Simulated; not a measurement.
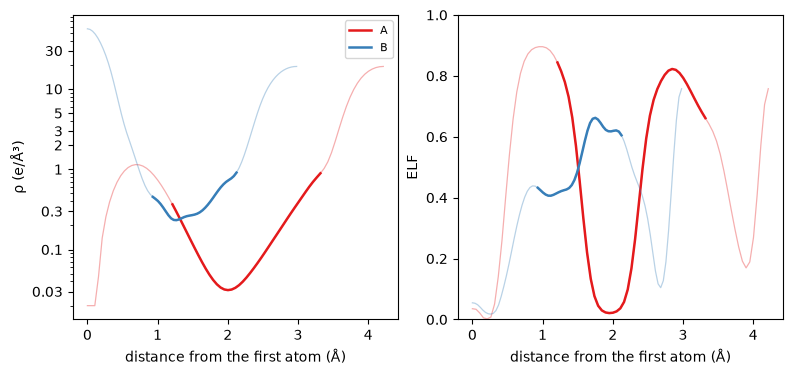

The picture shows: CsGeI₃. Valence charge density (pseudo) and ELF along straight lines between neighbouring atoms. Thin, pale parts lie inside the atomic spheres.

Space group Pm-3m; started from the cubic perovskite prototype, which need not be the ambient phase.

Computed with DFT, r2SCAN, plane waves, PAW.

Core electrons are frozen (PAW), and the valence fields are smoothed inside the atomic spheres.

Q: Which curve belongs to which contact (Cs–I and Ge–I)? The first atom named is at distance zero.

A: Curve A: Cs–I (4.22 Å): ρ at the midpoint is about 0.03 e/Å³; the ELF peaks at about 0.80 in the valence shell of I, 1.4 Å from its nucleus, and drops to about 0 between the two atoms (a largely ionic contact). Curve B: Ge–I (2.98 Å): ρ is about 0.27 e/Å³ halfway, with its minimum of 0.23 e/Å³ about 1.3 Å from Ge; the ELF is about 0.50 at the midpoint.

Time and hardware: the r2SCAN single point behind this (5 atoms in its input) needed 3 s (wall time) on 4 threads of Intel Xeon 6975P-C (Granite Rapids), with a peak memory of 1 GiB. The host was shared with other jobs. The program was a development build.
